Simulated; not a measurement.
```
Mo
1.0
     2.69767    0.00000    0.00000
    -0.89922    2.54339    0.00000
     0.00000    0.00000   16.40528
Mo
3
Direct
  0.00000 0.00000 0.36574
  0.50000 0.50000 0.50000
  0.00000 0.00000 0.63426
```

Not relaxed (largest force 0.7 eV/Å); computed without spin polarisation.

Method: DFT LDA, scalar-relativistic, plane waves, PAW.

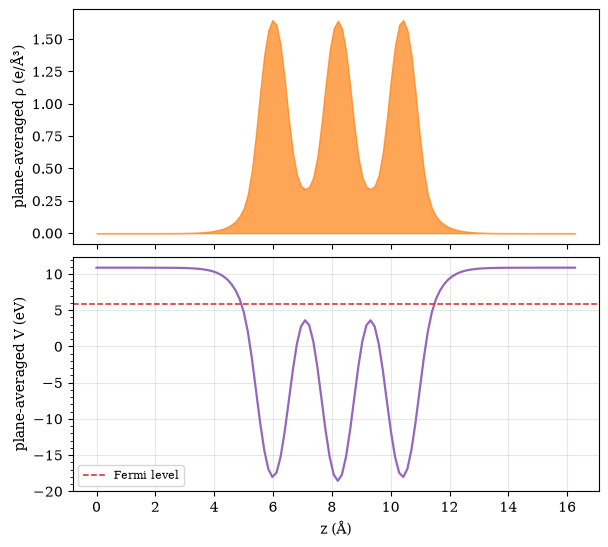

Mo (slab). Plane average of the electrostatic potential energy of an electron and of the valence pseudo-density across the slab.

Core electrons are frozen (PAW), and the valence fields are smoothed inside the atomic spheres.

Question: How far below the vacuum level is the Fermi level?

Answer: The potential is flat in the vacuum, 5.0 eV above the Fermi level; this is the work function, the same on both faces.

Question: How thick is the slab, and how wide the vacuum?

Answer: The outermost nuclei are 4.4 Å apart, in 3 atomic planes; the rest of the cell's height, 12.0 Å, is vacuum.

Run time: the LDA single point behind this (3 atoms in its input) needed 2.3 s on 4 threads of Intel Xeon 6975P-C (Granite Rapids), with a peak memory of 0.53 GiB. The host was shared with other jobs. The program was a development build.
